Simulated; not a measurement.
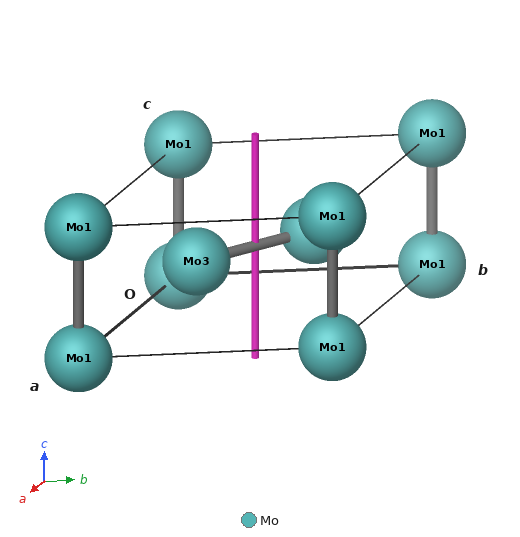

The coloured rod is the axis of a symmetry operation of the crystal. Crystal: Mo, the geometry relaxed with DFT, r2SCAN, plane waves (500 eV) with PAW, scalar-relativistic; the starting structure was generated, so it need not be a known form of this composition. The drawing is computed from the coordinates (standard cell, symmetry found to 0.002 Å).

a = 4.655 Å, b = 4.655 Å, c = 2.548 Å, α = 90.00°, β = 90.00°, γ = 120.00°.

```
atom       x       y       z
 Mo1  0.0000  0.0000  0.0000
 Mo2  0.3333  0.6667  0.5000
 Mo3  0.6667  0.3333  0.5000
```

Take the operation x, y, z → −x+1, −y+1, z.

### What kind of operation is it, and where does it lie?

It is a 2-fold rotation, about the line along [0 0 1] through (1/2, 1/2, 1/2).

### Onto which atom does it carry each atom (up to whole multiples of a, b and c)?

Mo1 → Mo1, Mo2 → Mo3, Mo3 → Mo2.

### What is the crystal's space group?

P6/mmm (No. 191).

Run time: the r2SCAN relaxation behind this (3 atoms in its input) took 67 s of wall time on one thread of Intel Xeon Platinum 8259CL (Skylake/Cascade Lake). The host was shared, and the program was a development build.
